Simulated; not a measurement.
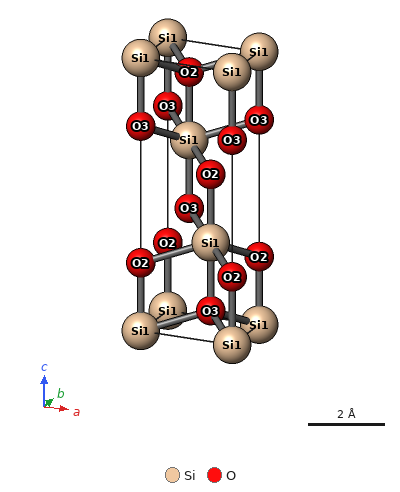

**Figure 1.** The structure (ball-and-stick view of the cell 3 times as large as that of the calculation, set on its symmetry axes, seen slightly off an axis; atoms are numbered from 1 in the order of the input).

**SiO2: band-structure calculation**

The run: band-structure calculation of SiO2 (3 atoms in the cell). Method and program: DFT, r2SCAN, plane waves, PAW, no spin polarisation.

The structure was built on a prototype by a generator. The geometry comes from this level: r2SCAN (a point of a series of strains). It belongs to a series of runs on one base structure; here: epitaxial_111 strain +2.5%. Figures and captions count atoms from 1; the log counts them from 0 in places.

Output:
```
scf.n_extra_bands = 4 over 8 filled bands (N_el = 16.0): the run solves 12 bands
Engine: dft, aarch64-unknown-linux-gnu
Pseudopotentials: kind: paw
Pseudopotential: Si, paw, valence charge 4, recommended cutoff 500 eV (meta_gga), Si.paw
Pseudopotential: O, paw, valence charge 6, recommended cutoff 500 eV (meta_gga), O.paw
Functional definition: r2SCAN
  parameter k0 = 0.174
  parameter k1 = 0.065
  parameter a1 = 4.9479
  exchange = r2scan_x(k0 = k0, k1 = k1, a1 = a1)
  correlation = r2scan_c
Crystal: 3 atoms, lattice volume = 22.749 Å³
Basis set: ecut = 500 eV, 585 PW (Γ), exchange–correlation on 96×96×96 points (64 copies of the dense FFT grid, shifted against one another)
Bands: 12, of which v1, the nominal top of the filled ones, is band 8 counted from 1 (7 counted from 0)
Symmetry: 12 space group operations
Space group: R-3m (ITA 166), of the structure as read, at distance tolerance 2.8e-5 Å
k-points: 116 of 1000
Non-local potential: Si, projectors of the file, l = 0: 2, l = 1: 2, l = 2: 2
Non-local potential: O, projectors of the file, l = 0: 2, l = 1: 2, l = 2: 1
PAW form: soft (Blöchl's): semilocal exchange-correlation on the pseudo side does not see the compensation charge
PAW frozen core: Si, regenerated for the run's functional (the file was generated under x = pbe(κ = 0.804, μ = 0.2195149727645171), c = pbe(β = 0.06672455060314922))
PAW frozen core: O, regenerated for the run's functional (the file was generated under x = pbe(κ = 0.804, μ = 0.2195149727645171), c = pbe(β = 0.06672455060314922))
PAW one-centre angular grid: Si, 302 points (default); XC on 160 Gauss nodes
PAW one-centre angular grid: O, 302 points (default); XC on 160 Gauss nodes
Initial density: superposition of atomic densities (neutral atoms: chi_scale 0, normalization atom), corrected by the library's trained network
Initial wavefunctions: pseudopotential atomic-orbital guess
Functional: x = r2scan, c = r2scan; τ floored in thin density (d = 2e-4 eV/Å³)
SCF iter   1: F=—  HF=-1775.940436 eV  |F-HF|=—  |Δ(HF+E_count)|=         —  Δρ=1.83e-2  dr2=8.09e-2  dr2_τ=2.43e-1  ethr=1.77e-3  ⟨swp⟩=5.3  Hψ=7791  notcnv=0  defer=210
preconditioner: auto → none  [insulator: Δε(μ)=3.190 eV  Ē_g=18.532 eV  n_scr=6 (ndim 8)  ℏωp=31.1 eV  f_vac=0.005  ε∞_Penn≈3.8]
SCF iter   2: F=—  HF=-1776.095695 eV  |F-HF|=—  |Δ(HF+E_count)|=   1.55e-1  Δρ=7.85e-3  dr2=5.14e-3  dr2_τ=2.02e-3  ethr=5.06e-4  ⟨swp⟩=2.2  Hψ=3506  notcnv=0  defer=196
SCF iter   3: F=—  HF=-1776.095875 eV  |F-HF|=—  |Δ(HF+E_count)|=   1.80e-4  Δρ=3.08e-3  dr2=1.06e-3  dr2_τ=8.12e-5  ethr=3.21e-5  ⟨swp⟩=3.0  Hψ=2552  notcnv=0  defer=227
SCF iter   4: F=—  HF=-1776.095866 eV  |F-HF|=—  |Δ(HF+E_count)|=   8.64e-6  Δρ=4.76e-4  dr2=3.77e-5  dr2_τ=3.11e-6  ethr=6.60e-6  ⟨swp⟩=2.1  Hψ=2354  notcnv=0  defer=227
SCF iter   5: F=—  HF=-1776.095858 eV  |F-HF|=—  |Δ(HF+E_count)|=   8.78e-6  Δρ=1.08e-4  dr2=2.08e-6  dr2_τ=1.32e-7  ethr=2.36e-7  ⟨swp⟩=2.2  Hψ=2105  notcnv=0  defer=34
SCF iter   6: F=—  HF=-1776.095858 eV  |F-HF|=—  |Δ(HF+E_count)|=   3.38e-7  Δρ=3.42e-5  dr2=2.20e-7  dr2_τ=7.15e-9  ethr=1.30e-8  ⟨swp⟩=2.3  Hψ=2339  notcnv=0  defer=19
SCF iter   7: F=-1776.095858 eV  HF=-1776.095858 eV  |F-HF|=1.87e-9  |Δ(HF+E_count)|=   6.58e-9  Δρ=5.10e-6  dr2=4.94e-9  dr2_τ=1.56e-10  ethr=6.25e-10  ⟨swp⟩=10.3  Hψ=10450  notcnv=0
SCF 1 converged in 7 iterations: F = -1776.095858 eV  dr2 = 4.94e-9
  greatest PAW one-centre occupation: 0.880 electrons in one spin orbital (limit 2), on the O atom at site 2 (counted from 0), in its partial waves of l = 0
NSCF: frozen V_eff on 7 k-points
SCF converged after 7 iterations
Free energy (F): -1776.095858 eV
Harris-Foulkes:  -1776.095858 eV  (|F-HF|=1.87e-9)
Internal energy: -1776.095858 eV  (E = F + TS)
E sigma→0 (E₀):  -1776.095858 eV
Fermi energy:    11.984410 eV
--- Per-component energies (eV) ---
  E_band       = 46.994815
  E_kinetic    = 409.675066
  E_local      = -580.368071  (includes V_loc(G=0)·N_el)
  E_nonlocal   = 114.729228
  E_hartree    = 215.793419
  E_xc         = -201.602395
  E_vxc        = -266.739096  (∫ρ·V_xc dr)
  E_paw        = -840.395586  (= ΣΔE_a)
  E_vpaw       = -77.885057  (= ΣTr[D̂ρ^β])
  E_aug_tail   = 0.002131  (compensation charges beyond the density's cutoff)
  E_vtau       = 15.995605  (kinetic-family band-sum trace: ∫τ·v_τ [+ j·A + Jᵃ·Aᵃ] dr)
  E_ewald      = -893.789336
  E_core_change = -0.140315  (= ΣΔE_core)
  E_smearing   = -0.000000  (= −TS)
  E_closure    = 0.000000  (closes the sum)
  Σ components = -1776.095858   (vs F -1776.095858, Δ=0.00e0)
--- Forces (eV/Å), atoms counted from 1 ---
  atom   1  Si    -0.00000000     0.00000000    -0.00000000
  atom   2  O      0.00004412     0.00004412     0.00004412
  atom   3  O     -0.00004412    -0.00004412    -0.00004412
  max |Σ_I F_I| component: 3.47e-18 eV/Å
--- Stress (GPa, compression-positive) ---
        8.309393      -4.149594      -4.149594
       -4.149594       8.309393      -4.149594
       -4.149594      -4.149594       8.309393
  P = ⅓ Tr σ = 8.3094 GPa (83.094 kbar)
--- Band table (eV; the first three rows and the last of 116) ---
  k-point 0: bands = ["-12.2592", "-5.2133", "5.7379", "5.7379", "6.1756", "9.0016", "10.0963", "10.0963", "15.4139", "18.0795", "18.0795", "20.9286"]
  k-point 1: bands = ["-12.1157", "-5.4156", "5.6979", "5.7777", "6.1392", "8.7818", "9.6799", "9.8853", "16.0438", "18.3187", "18.3338", "21.0884"]
  k-point 2: bands = ["-11.6928", "-5.9950", "5.5108", "5.9092", "6.1645", "8.1313", "8.9709", "9.3257", "17.2439", "19.0723", "19.1311", "21.6857"]
  k-point 115: bands = ["-8.9419", "-8.4794", "3.6645", "6.1667", "6.1667", "6.4938", "7.3100", "7.3100", "19.6947", "23.4963", "23.5840", "23.5840"]
```

File rho_z.tsv:
```
# z_ang	rho[e/angstrom^3]
# format = dft-planar-average/11
# lattice	-0.138429865	2.181890641	2.181890641
# lattice	2.181890641	-0.138429865	2.181890641
# lattice	2.181890641	2.181890641	-0.138429865
# sites	3
# site	14	0.000000000	0.000000000	0.000000000
# site	8	1.054030923	1.054030923	1.054030923
# site	8	3.171320494	3.171320494	3.171320494
0.000000	5.120229e-1
0.128698	5.420121e-1
0.257397	6.268792e-1
0.386095	7.458157e-1
0.514794	8.613165e-1
0.643492	9.352718e-1
0.772191	9.462492e-1
0.900889	8.931034e-1
1.029588	7.889020e-1
1.158286	6.573664e-1
1.286985	5.322742e-1
1.415683	4.464305e-1
1.544381	4.167346e-1
1.673080	4.464305e-1
1.801778	5.322742e-1
1.930477	6.573664e-1
2.059175	7.889020e-1
2.187874	8.931034e-1
2.316572	9.462492e-1
2.445271	9.352718e-1
2.573969	8.613165e-1
2.702668	7.458157e-1
2.831366	6.268792e-1
2.960064	5.420121e-1
```

File v_z.tsv:
```
# z_ang	v_es[eV]	v_tot[eV]
# format = dft-planar-average/11
# xc	r2scan
# density_cutoff_ev	2000
# datasets	Si=:simpson_from_first_knot:soft:shift=0	O=:simpson_from_first_knot:soft:shift=0
# lattice	-0.138429865	2.181890641	2.181890641
# lattice	2.181890641	-0.138429865	2.181890641
# lattice	2.181890641	2.181890641	-0.138429865
# sites	3
# site	14	0.000000000	0.000000000	0.000000000
# site	8	1.054030923	1.054030923	1.054030923
# site	8	3.171320494	3.171320494	3.171320494
0.000000	-2.061453e0	-1.626739e1
0.128698	-2.384922e0	-1.659753e1
0.257397	-2.702452e0	-1.685815e1
0.386095	-2.418021e0	-1.641747e1
0.514794	-1.582508e0	-1.543573e1
0.643492	-1.881720e-1	-1.387014e1
0.772191	1.681631e0	-1.170477e1
0.900889	3.802822e0	-9.254293e0
1.029588	5.939577e0	-6.732448e0
1.158286	8.011714e0	-4.121340e0
1.286985	9.944595e0	-1.634616e0
1.415683	1.165147e1	4.874920e-1
1.544381	1.245263e1	1.455328e0
1.673080	1.165147e1	4.874920e-1
1.801778	9.944595e0	-1.634616e0
1.930477	8.011714e0	-4.121340e0
2.059175	5.939577e0	-6.732448e0
2.187874	3.802822e0	-9.254293e0
2.316572	1.681631e0	-1.170477e1
2.445271	-1.881720e-1	-1.387014e1
2.573969	-1.582508e0	-1.543573e1
2.702668	-2.418021e0	-1.641747e1
2.831366	-2.702452e0	-1.685815e1
2.960064	-2.384922e0	-1.659753e1
```

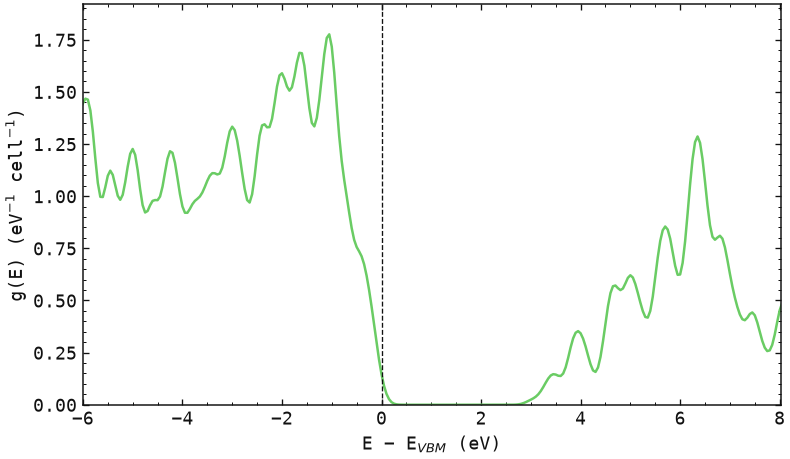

**Figure 2.** Density of states (the curve is built from the levels of the k mesh with Gaussians 0.3 eV wide, which also blur the band edges), with energies from the valence-band top. There is a gap of 3.02 eV on the k-point mesh. Small ripples come from the finite k-point mesh.

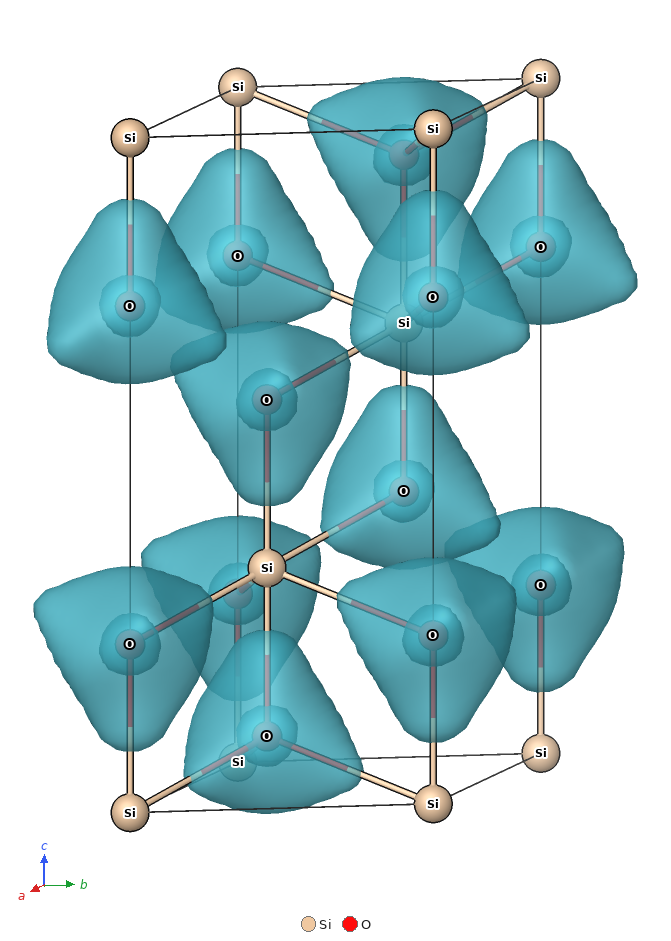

**Figure 3.** Isosurface of the ELF at 0.65 (cyan), seen slightly off an axis. Core shells and regions of very low density are left out. Sticks mark near contacts. The outline is the cell set on symmetry axes. Along the contacts the grid gives the following. Si–O (1.83 Å): the ELF peaks at about 0.85 between the atoms (a shared but strongly polarised pair). Si–O (1.99 Å): the ELF peaks at about 0.85 between the atoms, which marks a shared but strongly polarised pair. The fields are those of the smooth PAW valence density.

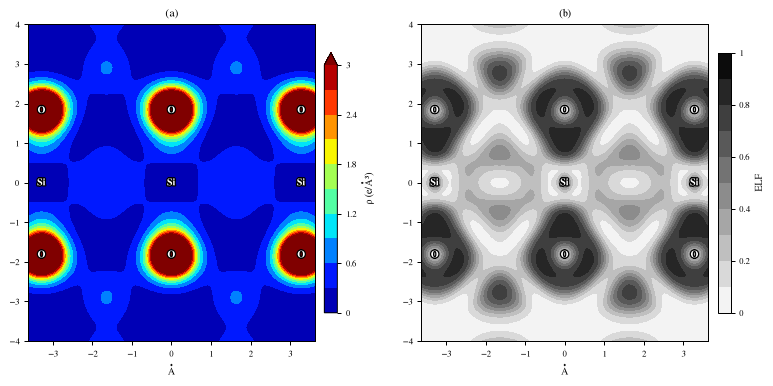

**Figure 4.** (a) valence electron density; (b) electron localisation function on the (010) plane of the conventional cell. Atoms in the plane: Si and O. Away from the nuclei the density in this plane falls to 0.03 e/Å³ at its lowest.

This output came from the following input.

Input:
```yaml
crystal:
  lattice:
    - [-0.1384298646, 2.1818906408, 2.1818906408]
    - [2.1818906408, -0.1384298646, 2.1818906408]
    - [2.1818906408, 2.1818906408, -0.1384298646]
  atoms:
    - { symbol: Si, position: [0.0, 0.0, 0.0] }
    - { symbol: O, position: [0.2494540261, 0.2494540261, 0.2494540261] }
    - { symbol: O, position: [0.7505459739, 0.7505459739, 0.7505459739] }
kpoints:
  mp_grid: { grid: [10, 10, 10] }
  band_path:
    path:
      - [0.0, 0.0, 0.0]
      - [0.5, 0.0, 0.5]
      - [0.625, 0.25, 0.625]
      - [0.375, 0.375, 0.75]
      - [0.5, 0.5, 0.5]
      - [0.5, 0.25, 0.75]
      - [0.0, 0.5, 0.5]
    npoints: 1
hamiltonian:
  xc: r2scan
scf:
  occupations: { method: fixed }
  n_extra_bands: 4
output:
  forces: true
  stress: true
  eigenvalues: true
  write_density: true
  write_potential: true
  elf: true
  volumetric_format: npy
```

Launched with:
```bash
dft run input.yaml --threads 4 --pin off --max-ram 3686MiB --backend cpu --events-out ev --progress --plain --runs-dir out
```

Key numbers:

```tsv
quantity	value
outcome	converged
space group (tolerance 0.01 Å)	R-3m (166)
electrons treated	16
free energy	−1776.0959 eV
Fermi energy	11.984 eV
gap on the k-point mesh	3.02 eV
pressure	8.31 GPa
largest force (length of the vector)	under 0.001 eV/Å
hardware	4 threads of an Arm (aarch64) CPU, shared host
wall time	3 s (CPU time 9.7 s)
peak memory	0.4 GiB
```

Notes:

The cell is under a pressure of 8.3 GPa at this level, so it is not at its volume of zero pressure.
